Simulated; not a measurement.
**Phonon calculation of AlN (part 2 of 2)**

Continued. System: AlN (16 atoms in the cell). Method: DFT PBE, scalar-relativistic, plane waves, PAW, no spin polarisation; cutoff 420 eV, 2×8×6 k-mesh, fixed occupations. The structure was made by a generator, so it may or may not be a known phase.

Geometry of the input (Å; fractional positions):
```
10.8880  0.0000  0.0000
0.0000  3.1733  0.0000
0.0000  0.0000  5.0714
Al 0.0457  0.2500  0.3112
Al 0.4543  0.7500  0.8112
Al 0.2078  0.2500  0.8237
Al 0.2922  0.7500  0.3237
Al 0.5457  0.2500  0.1888
Al 0.9543  0.7500  0.6888
Al 0.7078  0.2500  0.6763
Al 0.7922  0.7500  0.1763
N  0.0446  0.2500  0.7087
N  0.4554  0.7500  0.2087
N  0.2107  0.2500  0.2011
N  0.2893  0.7500  0.7011
N  0.5446  0.2500  0.7913
N  0.9554  0.7500  0.2913
N  0.7107  0.2500  0.2989
N  0.7893  0.7500  0.7989
```

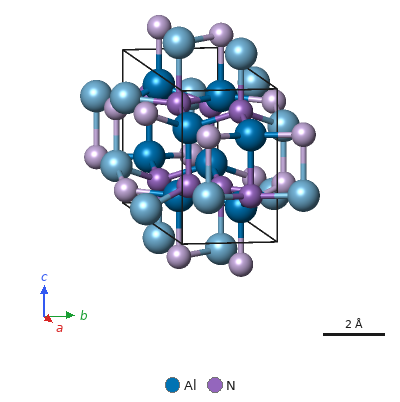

Fig. 1: The structure as given in the input (ball-and-stick view of the cell of the calculation, seen slightly off an axis; neighbours outside the cell are drawn fainter).

**The program's output, continued**
```
        -2.47784    0.00000   -0.01895
         0.00000   -2.52567   -0.00000
        -0.07912   -0.00000   -2.70497
    site 12:
        -2.55667    0.00000    0.22622
         0.00000   -2.55426   -0.00000
         0.19484   -0.00000   -2.63323
    site 13:
        -2.55667    0.00000   -0.22622
         0.00000   -2.55426   -0.00000
        -0.19484   -0.00000   -2.63323
    site 14:
        -2.47784    0.00000   -0.01895
         0.00000   -2.52567   -0.00000
        -0.07912   -0.00000   -2.70497
    site 15:
        -2.47784    0.00000    0.01895
         0.00000   -2.52567   -0.00000
         0.07912   -0.00000   -2.70497
  Z* charge neutrality: 2.400e-2 e pre-enforcement
  solved inside a basis spanned on kpoints, on 2×8×6 k-points, its susceptibility summed on 4×12×8: ε∞ is read to err by 4.0e-2, Z* by 1.7e-2 e (field_mesh: kpoints solves on kpoints); Z* is corrected for what the basis lacks
  optical modes at Γ without the LO–TO term, one row a degenerate level:
      ω (cm⁻¹)  modes    IR ((D/Å)²/amu)
        157.87      1             0.0000
        160.75      1             0.0000
        177.78      1             0.1681
        187.45      1             0.0000
        215.85      1             0.0757
        223.46      1             0.0000
        259.30      1             0.0000
        287.52      1             0.0000
        297.11      1             3.5285
        308.73      1             6.8635
        308.85      1             0.0000
        324.38      1             0.0000
        339.32      1             0.0000
        353.14      1             0.0000
        355.41      1             0.0000
        385.27      1             0.4853
        397.38      1             0.0000
        397.51      1            40.8400
        417.07      1            24.6679
        456.37      1             0.0000
        490.92      1             0.0003
        506.87      1             0.0000
        516.18      1             0.0000
        530.91      1             0.4779
        555.87      1             0.0000
        607.50      1            62.9834
        607.90      1            56.6595
        608.78      1             0.0000
        608.99      1             0.0000
        609.69      1             0.0000
        615.40      1             0.0000
        673.41      1            33.5318
        683.13      1             0.0000
        688.88      1             2.2513
        697.36      1             0.0000
        697.59      1            66.2530
        716.76      1            72.4105
        716.77      1             0.0000
        733.04      1             0.0000
        733.49      1             0.0000
        765.03      1            26.3951
        775.57      1             0.0000
        781.54      1             0.0000
        850.37      1             0.0000
        894.83      1             1.9356
  optical modes at Γ + LO–TO along q̂ = [1.0000, 0.0000, 0.0000]:
      ω (cm⁻¹)  modes    IR ((D/Å)²/amu)
        157.87      1             0.0000
        160.75      1             0.0000
        178.52      1             0.0537
        187.45      1             0.0000
        215.85      1             0.0757
        223.46      1             0.0000
        259.30      1             0.0000
        287.52      1             0.0000
        297.11      1             3.5285
        308.73      1             6.8635
        308.85      1             0.0000
        324.38      1             0.0000
        339.32      1             0.0000
        353.14      1             0.0000
        355.41      1             0.0000
        386.13      1             0.1192
        397.38      1             0.0000
        397.51      1            40.8400
        417.07      1            24.6679
        456.37      1             0.0000
        490.92      1             0.0000
        506.87      1             0.0000
        516.18      1             0.0000
        531.38      1             0.0674
        555.87      1             0.0000
        607.50      1            62.9834
        607.90      1            56.6595
        608.78      1             0.0000
        608.99      1             0.0000
        609.69      1             0.0000
        615.40      1             0.0000
        680.67      1             0.2797
        683.13      1             0.0000
        688.88      1             2.2513
        697.36      1             0.0000
        716.76      1            72.4105
        716.77      1             0.0000
        733.04      1             0.0000
        733.49      1             0.0000
        745.94      1             2.7182
        775.57      1             0.0000
        781.54      1             0.0000
        850.37      1             0.0000
        894.83      1             1.9356
        924.58      1           124.0730
  optical modes at Γ + LO–TO along q̂ = [0.0000, 1.0000, 0.0000]:
      ω (cm⁻¹)  modes    IR ((D/Å)²/amu)
        157.87      1             0.0000
        160.75      1             0.0000
        177.78      1             0.1681
        187.45      1             0.0000
        216.10      1             0.0208
        223.46      1             0.0000
        259.30      1             0.0000
        287.52      1             0.0000
        297.11      1             3.5285
        308.73      1             6.8635
        308.85      1             0.0000
        324.38      1             0.0000
        339.32      1             0.0000
        353.14      1             0.0000
        355.41      1             0.0000
        385.27      1             0.4853
        397.38      1             0.0000
        397.51      1            40.8400
        417.07      1            24.6679
        456.37      1             0.0000
        490.92      1             0.0003
        506.87      1             0.0000
        516.18      1             0.0000
        530.91      1             0.4779
        555.87      1             0.0000
        607.50      1            62.9834
        608.78      1             0.0000
        608.99      1             0.0000
        609.69      1             0.0000
        615.40      1             0.0000
        647.72      1             4.3171
        673.41      1            33.5318
        683.13      1             0.0000
        688.88      1             2.2513
        697.36      1             0.0000
        697.59      1            66.2530
        716.77      1             0.0000
        733.04      1             0.0000
        733.49      1             0.0000
        765.03      1            26.3951
        775.57      1             0.0000
        781.54      1             0.0000
        850.37      1             0.0000
        894.83      1             1.9356
        904.24      1           124.8078
  optical modes at Γ + LO–TO along q̂ = [0.0000, 0.0000, 1.0000]:
      ω (cm⁻¹)  modes    IR ((D/Å)²/amu)
        157.87      1             0.0000
        160.75      1             0.0000
        177.78      1             0.1681
        187.45      1             0.0000
        215.85      1             0.0757
        223.46      1             0.0000
        259.30      1             0.0000
        287.52      1             0.0000
        299.30      1             0.0652
        308.85      1             0.0000
        316.69      1             0.4692
        324.38      1             0.0000
        339.32      1             0.0000
        353.14      1             0.0000
        355.41      1             0.0000
        385.27      1             0.4853
        397.38      1             0.0000
        409.16      1             0.1434
        456.37      1             0.0000
        490.92      1             0.0003
        493.43      1             9.8535
        506.87      1             0.0000
        516.18      1             0.0000
        530.91      1             0.4779
        555.87      1             0.0000
        607.90      1            56.6595
        608.78      1             0.0000
        608.99      1             0.0000
        609.69      1             0.0000
        615.40      1             0.0000
        673.41      1            33.5318
        683.13      1             0.0000
        685.43      1             1.4005
        697.36      1             0.0000
        697.59      1            66.2530
        716.76      1            72.4105
        716.77      1             0.0000
        733.04      1             0.0000
        733.49      1             0.0000
        765.03      1            26.3951
        775.57      1             0.0000
        781.54      1             0.0000
        801.76      1           113.6088
        850.37      1             0.0000
        903.46      1            17.5296
--- Phonons (arbitrary-q DFPT): 2 irreducible q on the 1×2×1 mesh ---
  q = [0.0000, 0.0000, 0.0000] (star 1, of the zone-centre solve; hermiticity 3.50e-7, symmetrization 3.33e-7): -0.00 -0.00 -0.00 157.87 160.75 177.78 187.45 215.85 223.46 259.30 287.52 297.11 308.73 308.85 324.38 339.32 353.14 355.41 385.27 397.38 397.51 417.07 456.37 490.92 506.87 516.18 530.91 555.87 607.50 607.90 608.78 608.99 609.69 615.40 673.41 683.13 688.88 697.36 697.59 716.76 716.77 733.04 733.49 765.03 775.57 781.54 850.37 894.83
  q = [0.0000, -0.5000, 0.0000] (star 1, 12 solved perturbations on 40 of 96 k-point pairs; hermiticity 3.24e-7, symmetrization 1.85e-14): 211.99 211.99 255.69 255.69 265.92 265.92 299.28 299.28 345.76 345.76 349.96 349.96 359.33 359.33 403.99 403.99 420.41 420.41 436.97 436.97 437.00 437.00 488.02 488.02 526.84 526.84 552.34 552.34 628.93 628.93 631.19 631.19 661.79 661.79 663.38 663.38 686.69 686.69 690.93 690.93 737.30 737.30 752.95 752.95 777.50 777.50 785.93 785.93
  sum rule: each row above includes the acoustic sum rule's correction from the zone centre's row sums; it moved no ω² by more than (2.85 cm⁻¹)²
  mesh force constants: q→R imaginary residual 0.00e0; ASR residual 8.040e-4 → 0.000e0 eV/Å²; symmetrization residual 2.842e-14 eV/Å²
  interpolated dispersion: 101 rows × 48 modes
  density of states and harmonic sums: on the 6×20×12 q-mesh, interpolated from the force constants of a 1×2×1 supercell (with the dipole–dipole term)
  largest difference from the sums on the solved wave vectors: F 2.06e-1 eV, S 3.38e-4 and C_V 1.27e-4 eV/K
  zero-point energy: 1.488103 eV/cell   skipped modes (ω ≤ 0): 3   left out of the sums: 4.34e-5 of the cell's modes: C_V's classical limit lies that fraction below 3 k_B per atom; for a crystal, a wire or a layer, F and S can be off by more, and a phonons.interpolated_qmesh denser along its periods is the remedy for the sampling
```

**File phthermo.tsv**
```
# format = dft-phthermo/1
# interpolated_qmesh = 6 20 12
# force_constants_supercell = 1 2 1
# non_analytic_term = included (the dipole-dipole term of the run's Born effective charges and high-frequency dielectric tensor (where they are solved with the displacements' responses and are means over more operations than the force constants, of those that the k mesh gives, averaged as the force constants are; where they are of points inside a basis, what they differ from the k mesh's own by stays in what lies between the sampled wave vectors) is in the interpolated dynamical matrix, and no dipole-quadrupole or higher term is, so what lies between sampled wave vectors stays as converged as the mesh, the term itself as its tensors are in theirs, and near GAMMA the transverse optical and acoustic branches of a crystal with a site that is no centre of inversion can stay off; a row of a path at GAMMA holds the limit along its piece of the path (the whole path, where it does not jump; a piece that never leaves GAMMA stands at zero macroscopic field), a row of a mesh at GAMMA stands at zero macroscopic field with that point's weight, and on a cell with vacuum the term is the periodic stack's, or with phonons.isolated the sheet's or wire's own, and can move a branch further from a solve)
# zero_point_energy_ev = 1.4881027412e0
# n_skipped_modes = 3
# share_of_modes_left_out = 4.3402777778e-5
# rigid_motions_known_by = declared
# t_k	f_vib_ev	s_ev_per_k	c_v_ev_per_k
0.0000	1.4881027412e0	0.0000000000e0	0.0000000000e0
100.0000	1.4820337885e0	2.2903183197e-4	5.7342041006e-4
200.0000	1.4233493771e0	9.9346161735e-4	1.7486579963e-3
300.0000	1.2796719931e0	1.8787203310e-3	2.6090266016e-3
400.0000	1.0496640806e0	2.7065185822e-3	3.1250993923e-3
500.0000	7.4156106440e-1	3.4396939353e-3	3.4321703899e-3
600.0000	3.6470705484e-1	4.0836158607e-3	3.6229516664e-3
700.0000	-7.2648555964e-2	4.6520913238e-3	3.7475036413e-3
800.0000	-5.6364150445e-1	5.1583929960e-3	3.8325478148e-3
900.0000	-1.1026224928e0	5.6134782638e-3	3.8928855748e-3
1000.0000	-1.6849216815e0	6.0260378852e-3	3.9371015903e-3
```

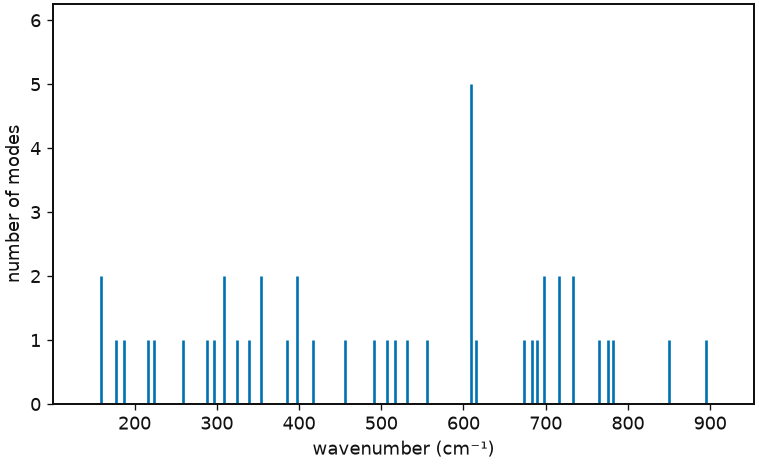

Fig. 2: Optical phonons at the zone centre (no LO–TO term); neighbouring modes closer than 3 cm⁻¹ are counted in one stick. 45 modes from 158 to 895 cm⁻¹, none imaginary.

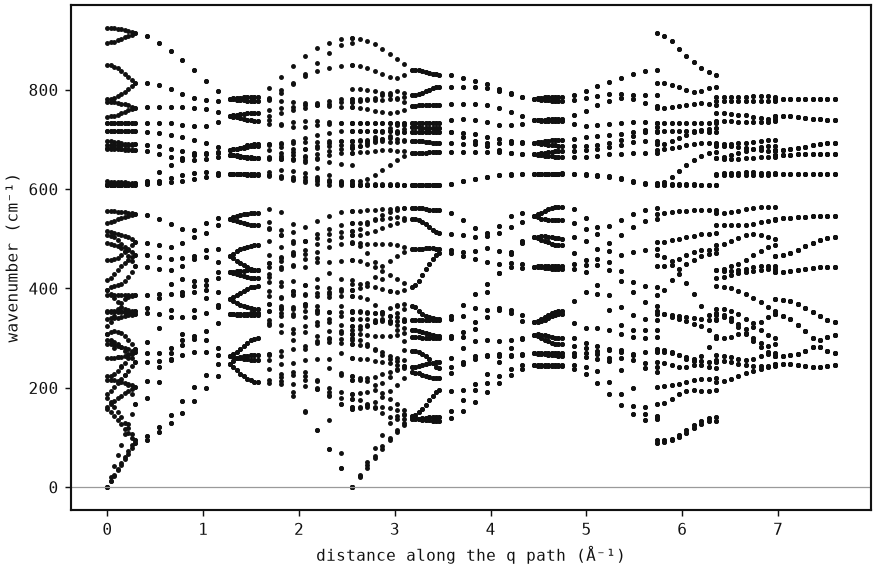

Fig. 3: Phonon frequencies along the path of the input (imaginary ones negative). The highest is 925 cm⁻¹; no branch is clearly imaginary on this path.

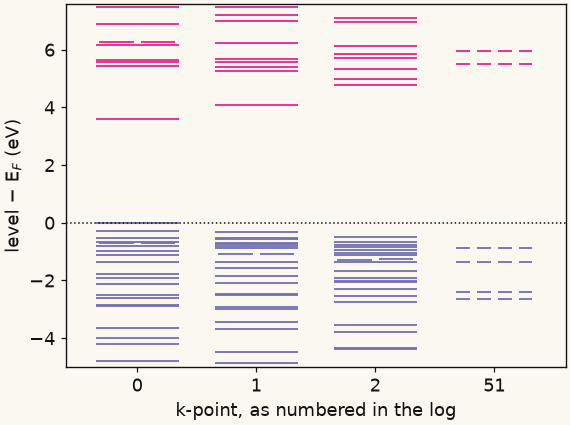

Fig. 4: Kohn–Sham levels near the Fermi level (dotted) at the few k-points that the log prints; levels within 0.02 eV of each other stand side by side. Among these points the highest filled and lowest empty levels are 3.59 eV apart, which is the gap on the mesh.

**Key numbers**

- outcome: converged
- space group (tolerance 0.01 Å): Pnma (62)
- electrons treated: 64
- free energy: −7392.8621 eV
- Fermi energy: 6.821 eV
- gap on the k-point mesh: 3.59 eV
- ε∞ (xx, yy, zz): 4.42, 4.44, 4.71
- Born charges (mean of the diagonal): Al3, Al4, Al7, Al8 (2.60 e); N9, N10, N13, N14 (−2.58 e); N11, N12, N15, N16 (−2.57 e); Al1, Al2, Al5, Al6 (2.55 e)
- wall time: 7.1 min (CPU time 27 min)
- peak memory: 2.2 GiB

**Remarks**

Notes on the run: the k-point mesh is coarse for the field response.

Hardware: 4 threads of Arm Neoverse V1. The host was shared, and the program was a development build.
